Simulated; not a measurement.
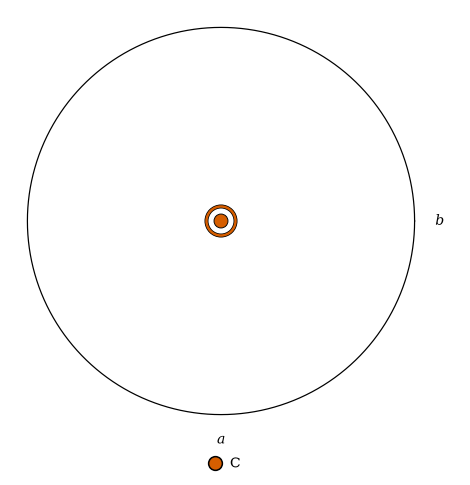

Crystal: C, the geometry relaxed with DFT PBE, scalar-relativistic, plane waves, PAW; the starting structure was generated, so it need not be a known form of this composition. Directions from one carbon atom at (1/2, 1/2, 1/2) to its bonded neighbours, in stereographic projection down c (filled: above the plane of the page or in it, open: below). Geometry calculated from the standardised cell; symmetry tolerance 0.002 Å.

Neighbours are counted up to 1.76 Å for C.

```
C
1.0
     4.25517    0.00000    0.00000
     0.00000    4.25517    0.00000
     0.00000    0.00000    1.28229
C
1
Cartesian
  2.1276 2.1276 0.6411
```

Question: How many neighbours are there, and at what angles?

Answer: 2: 2 C at 1.28 Å. Angles between bonds: 180° (1×).

Question: What is the site's symmetry in the crystal?

Answer: Point group 4/mmm (D4h), order 16: one fourfold axis, four twofold axes, five mirror planes, an inversion centre. In No. 123, P4/mmm this is Wyckoff position 1d.

The PBE cell relaxation behind this took 28 s on one thread of Intel Xeon Platinum 8488C (Sapphire Rapids), with a peak memory of 0.57 GiB. The host was shared, so the time is rough. The program was a development build.
